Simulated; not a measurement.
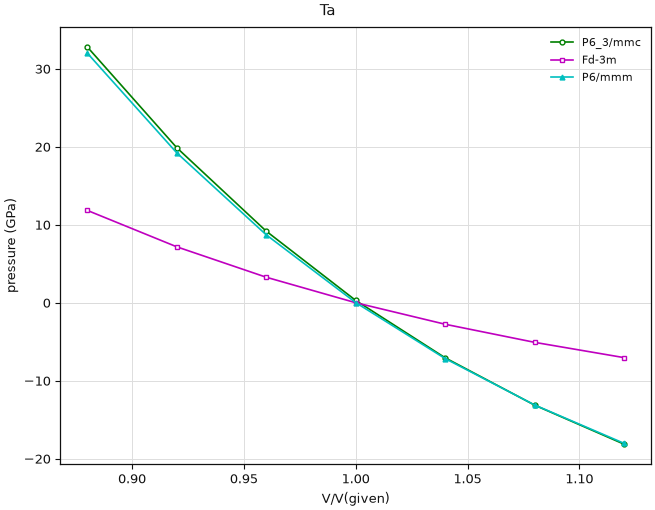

How it was computed, with an electronic-structure code: plane-wave DFT, scalar-relativistic PAW made under PBE with cores redone for the functional, no dispersion; the given relaxed cell is scaled uniformly, energy at zero smearing counts from the unscaled cell, pressure at the given Fermi-Dirac smearing is positive in compression. Level: PBEsol, no spin polarisation.

- wave cutoff: 420 eV
- smearing width: 0.1 eV

**Figure.** Pressure against V/V(given), with one curve for each structure, for Ta.

Settings that differ: P6_3/mmc: k mesh 14×14×7; Fd-3m: k mesh 10×10×10; P6/mmm: k mesh 9×9×13; V(given) differs: P6_3/mmc 18.12 Å³/atom, Fd-3m 27.06 Å³/atom, P6/mmm 18.00 Å³/atom.

The fitted equilibrium volumes, smallest first, are P6/mmm 17.99, P6_3/mmc 18.13, Fd-3m 27.03 Å³/atom. The fitted bulk moduli, smallest first, are Fd-3m 76, P6/mmm 197, P6_3/mmc 201 GPa. For P6_3/mmc, the pressure falls from 32.82 GPa at V/V(given) 0.88 to −18.12 GPa at 1.12, and changes sign near 1.00. For Fd-3m, the pressure falls from 11.86 GPa at V/V(given) 0.88 to −7.02 GPa at 1.12, and changes sign near 1.00. For P6/mmm, the pressure falls from 32.03 GPa at V/V(given) 0.88 to −18.01 GPa at 1.12, and changes sign near 1.00.

One of the inputs:
```
crystal:
  lattice:
    - [0.0, 2.9617580083, 2.9617580083]
    - [2.9617580083, 0.0, 2.9617580083]
    - [2.9617580083, 2.9617580083, 0.0]
  atoms:
    - { symbol: Ta, position: [0.125, 0.125, 0.125] }
    - { symbol: Ta, position: [0.875, 0.875, 0.875] }
hamiltonian:
  xc: pbesol
  pseudopotentials:
    kind: paw
    paw:
      Ta: "pseudopotentials/Ta.paw"
basis:
  ecutwfc: 420
  fft_grid_basis: typed
kpoints:
  mp_grid: { grid: [10, 10, 10], shift: [0, 0, 0] }
magnetization:
  spin_polarized: false
scf:
  occupations: { method: fermi_dirac, width: 0.1 }
  lower_state_search: "off"
output:
  stress: true
```

Cost: 21 timed runs behind this (PBEsol equation of state; inputs of 2 to 3 atoms) needed 0.93 to 3.8 s of wall time each (median 1.7 s), on 2 threads (processor not recorded). The program was a development build.
